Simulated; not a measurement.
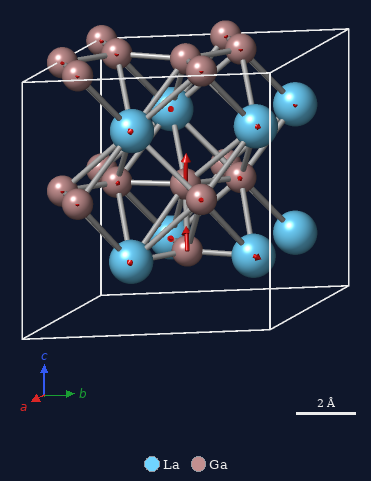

A relaxation of a defect cell of composition La8Ga17. The starting structure is drawn; red arrows show the displacements, at their true length.

A ball-and-stick model of the cell of the calculation (origin shifted), seen slightly off an axis.

Atoms near the defect were shaken at random by about 0.05 Å in each direction, so part of the fall in energy undoes that.

All numbers below come from DFT PBE, scalar-relativistic, plane waves, PAW. (plane-wave cutoff 420 eV; k-point mesh 3 × 3 × 3; occupations gaussian; smearing width 0.05 eV; no spin polarisation; atoms relaxed in a fixed cell; force threshold 0.03 eV/Å; at most 40 steps)

### What happened in the run?

The largest move is that of a Ga atom, 1.10 Å along +c. By element the largest moves are Ga 1.10 Å, La 0.29 Å. The cell stays as it was. Near-neighbour distances that change, for instance: Ga–La 3.370 → 4.458 Å, Ga–La 3.404 → 4.458 Å, Ga–La 3.467 → 4.458 Å, Ga–Ga 3.533 → 2.706 Å. Bonds break, among them: Ga–Ga (2.35 → 3.18 Å). Bond angles that change, for instance: La–Ga–Ga 134.9° → 172.3°, La–Ga–Ga 79.2° → 110.4°, La–Ga–La 139.0° → 108.5°. After 9 accepted moves (11 points after the start) the energy has fallen by 3.952 eV per cell of the calculation. Largest force component: 7.8 eV/Å at the start, 0.0025 eV/Å at the end. 2 steps only repeated the SCF at the same geometry. The run took 2.2 min on 8 threads of AMD EPYC 9R45 96-Core Processor (Zen 5) (shared host), peak memory 4.5 GiB.
